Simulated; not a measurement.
FeP

```cif
data_structure
_symmetry_space_group_name_H-M 'P 1'
_symmetry_Int_Tables_number 1
_cell_length_a 2.8012
_cell_length_b 2.8012
_cell_length_c 6.5064
_cell_angle_alpha 90.000
_cell_angle_beta 90.000
_cell_angle_gamma 90.000
_cell_volume 51.06
loop_
_atom_site_label
_atom_site_type_symbol
_atom_site_fract_x
_atom_site_fract_y
_atom_site_fract_z
_atom_site_occupancy
Fe1 Fe 0.00000 0.00000 0.76747 1
Fe2 Fe 0.50000 0.50000 0.26747 1
P1 P 0.00000 0.00000 0.10647 1
P2 P 0.50000 0.50000 0.60647 1
```

Space group I4mm; a generated structure, not necessarily the stable one; computed without spin polarisation.

Computed with an electronic-structure code, DFT PBE, scalar-relativistic, plane waves, PAW.

Q: What will maps of the valence pseudo-density and electron localisation function show?

A: Fe–P (2.21 Å): the density is about 0.69 e/Å³ at the midpoint; the ELF peaks at about 0.90 in the valence shell of P, 0.7 Å from its nucleus, and is about 0.60 at the midpoint.

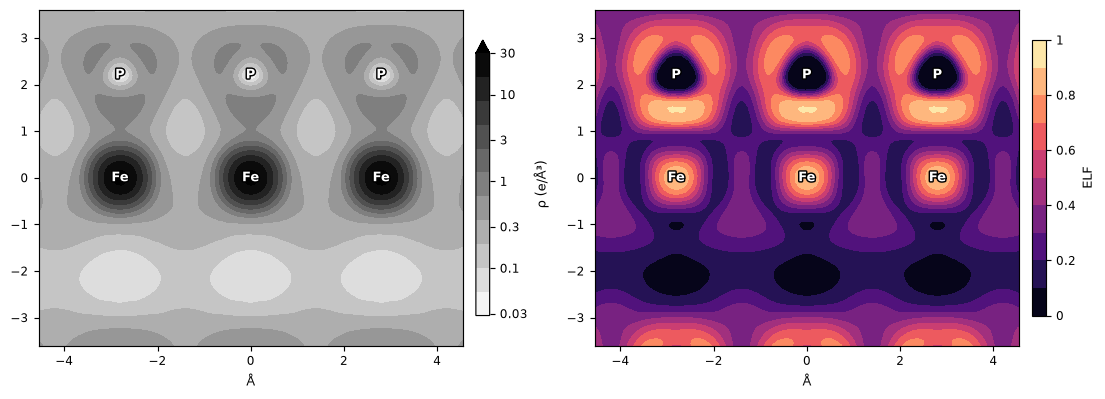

Computed valence pseudo-density and electron localisation function on the (100) plane of the conventional cell, in this order. 

Cost: the PBE cell relaxation behind this (2 atoms in its input) took 50 s of wall time on one thread of AMD EPYC 9R45 (Zen 5), with a peak memory of 0.76 GiB. The command was `dft run input.yaml --threads 1 --pin off --max-ram 2560MiB --backend cpu --events-out ev --progress --plain --runs-dir out`. The host was shared, so the time is rough. The program was a development build.
